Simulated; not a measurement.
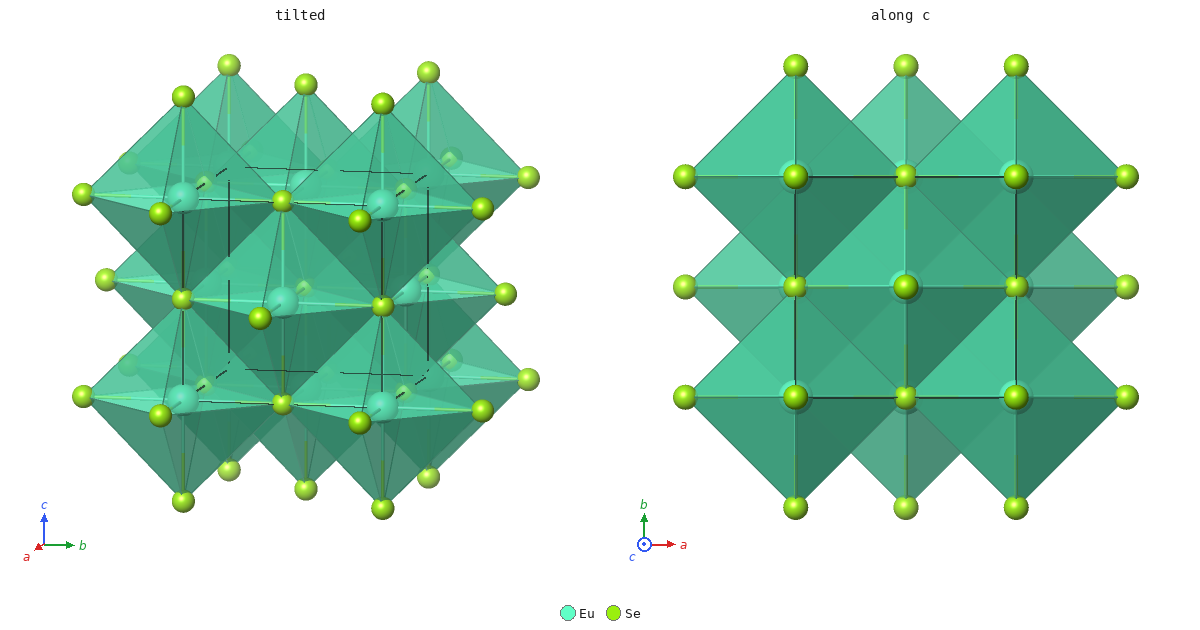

The image is a polyhedral drawing of a crystal, viewed slightly off an axis and along the c axis. Lines trace the edges of the conventional unit cell. A few atoms beyond the faces are included. Cell: a = 6.06 Å, b = 6.06 Å, c = 6.06 Å, α = 90.00°, β = 90.00°, γ = 90.00°.

Shown is a generated cell, made by putting these elements into a known structure type (the compound may or may not exist in this form), as it stood before any relaxation. It was the input of a calculation with the program.

Question: Describe the arrangement of the atoms.

Answer: The compound is EuSe. The atoms follow space group Fm-3m (No. 225); the Bravais lattice is face-centred cubic. The structure type is rock salt (NaCl type). Content of the cell: 4 Eu, 4 Se (Z = 4). The polyhedra are EuSe6 octahedra; they share corners and edges. Each Eu has six Se in an octahedral arrangement at about 3.0 Å. Se sits among six Eu in an octahedral arrangement at about 3.0 Å.

Results below were computed with DFT, PAW plane waves, r2SCAN; the settings were a cutoff energy of 500 eV, k-points about 0.29 Å⁻¹ apart, Fermi-Dirac smearing of 0.1 eV, collinear spins.

Question: Which atoms carry magnetic moments in this run, and how do they order?

Answer: The state reached is ferromagnetic. Sizes: Eu 6.8 μB; net moment 14.0 μB in the run's cell of 4 atoms.

Question: Is it conducting or gapped at this level?

Answer: No gap: in this calculation bands cross the Fermi level.

Question: What are the atomic charges by Bader's partition?

Answer: Eu +1.45 e; Se -1.45 e.

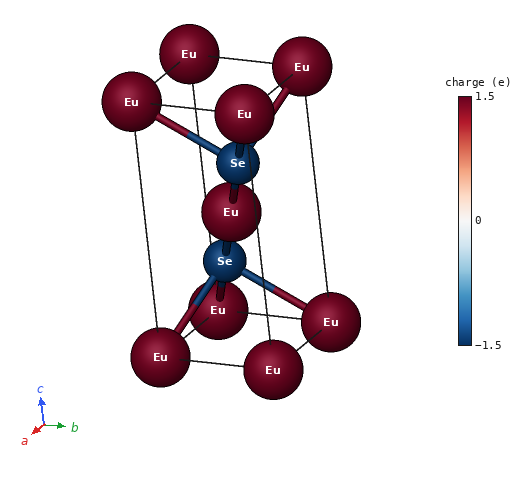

The atoms coloured by those charges. The run's cell of 4 atoms is drawn in a reduced setting, so axes and origin can differ from the first picture.

Question: Can this geometry be taken as optimised?

Answer: No. All forces vanish to within 0.01 eV/Å. The pressure is 1.4 GPa, so the cell would expand.

Run time: the run behind this (4 atoms in its input) needed 2.5 min on one thread (processor not recorded). The program was a development build.
